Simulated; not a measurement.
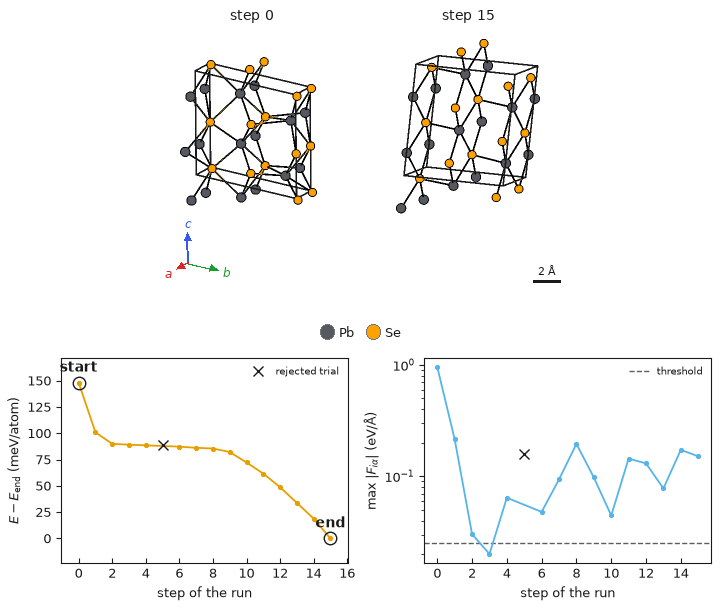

First and last geometry of a relaxation of crystalline PbSe (a generated structure, set up in P1) (coarse preliminary run), with the history of the run. Style: ball-and-stick. Shown: the cell of the calculation, slightly off an axis.

Method: DFT PBE, scalar-relativistic, plane waves, PAW.

Input file:
```yaml
crystal:
  lattice:
    - [-0.0736179448, 4.0493033081, -0.0183671508]
    - [1.9612887728, -2.0273758647, -7.3546397536]
    - [-8.0716848381, 0.1472358896, -0.10070497]
  atoms:
    - { symbol: Pb, position: [0.7256893453, 0.4082193419, 0.8552909463] }
    - { symbol: Pb, position: [0.6889794075, 0.406614983, 0.3697148607] }
    - { symbol: Pb, position: [0.9305153884, 0.9399553585, 0.7327035491] }
    - { symbol: Pb, position: [0.9549980495, 0.885690634, 0.1903286805] }
    - { symbol: Se, position: [0.3135509362, 0.5991610134, 0.6443235335] }
    - { symbol: Se, position: [0.2670279802, 0.5838782022, 0.1668644755] }
    - { symbol: Se, position: [0.5899630951, 0.0860134059, 0.4954252951] }
    - { symbol: Se, position: [0.5292757979, 0.0904670612, 0.0453486593] }
basis:
  ecutwfc: 420
kpoints:
  mp_grid: { grid: [4, 4, 2] }
hamiltonian:
  xc: pbe
scf:
  occupations: { method: gaussian, width: 0.1 }
  lower_state_search: "off"
output:
  forces: true
  stress: true
  eigenvalues: true
relax:
  adjacent_minimum: "off"
  f_tol: 0.025
  max_steps: 60
  cell: { stress_tol: 0.25 }
```

Launched with:
```bash
dft run input.yaml --threads 1 --pin off --max-ram 2560MiB --backend cpu --events-out ev --progress --plain --runs-dir out
```

### Read the history and describe the run.

The run was cut off at its time limit before it had confirmed the relaxation, so the last structure need not be the relaxed one. The atom that moves furthest relative to the cell is Se8 (1.13 Å along [−2 −1 −2]). By element the largest moves are Se 1.13 Å, Pb 1.01 Å. Cell: a 4.050 → 4.361 Å (+7.7 %), b 7.877 → 7.721 Å (−2.0 %), c 8.074 → 8.736 Å (+8.2 %), α 104.0° → 91.9°, β 87.9° → 90.0°, γ 104.9° → 121.9°. Volume +3.4 %. Among the contacts that change: Pb4–Se6 2.932 → 5.196 Å, Pb2–Se8 3.101 → 5.210 Å, Pb1–Se7 3.319 → 5.196 Å, Pb3–Se5 3.356 → 5.212 Å. Bonds break: Pb2–Se8 (3.10 → 5.21 Å), Pb4–Se6 (2.93 → 5.20 Å). Bond angles that change, for instance: Se6–Pb4–Se8 153.2° → 100.0°, Se7–Pb4–Se8 119.1° → 164.9°, Pb2–Se6–Pb4 145.0° → 99.9°. The space group stays P1 (No. 1). Over 14 accepted moves (15 points after the start) the energy falls by 148 meV per atom. The largest force component goes from 0.96 to 0.15 eV/Å. The pressure goes from 0.64 to −0.24 GPa. The line search rejected the trial step at point 5 of the run, counted from 0.

```
step  E − E(0), meV/atom  largest force component, eV/Å  pressure, GPa  volume, Å³/atom      note
   0                0.00                         0.9566           0.64           30.173          
   1              -47.19                         0.2150          -0.38           30.552          
   2              -58.20                         0.0302           0.35           29.891          
   3              -58.99                         0.0201          -0.05           30.266          
   4              -59.60                         0.0642           0.09           30.565          
   5              -59.44                         0.1593           0.47           31.003  rejected
   6              -60.84                         0.0479           0.07           30.916          
   7              -61.96                         0.0938           0.26           31.386          
   8              -62.63                         0.1953           0.55           32.208          
   9              -65.92                         0.0977           0.20           32.432          
  10              -75.88                         0.0445           0.37           32.942          
  11              -86.47                         0.1442          -0.10           33.883          
  12              -99.40                         0.1306          -0.02           33.494          
  13             -114.31                         0.0778          -0.14           33.010          
  14             -129.27                         0.1728           0.05           32.154          
  15             -148.11                         0.1512          -0.24           31.190
```

The PBE cell relaxation behind this (8 atoms in its input) was stopped at its time limit after 9.6 min of wall time on one thread of Arm Neoverse V2, with a peak memory of 0.57 GiB. The host was shared, so the time is rough. The program was a development build.
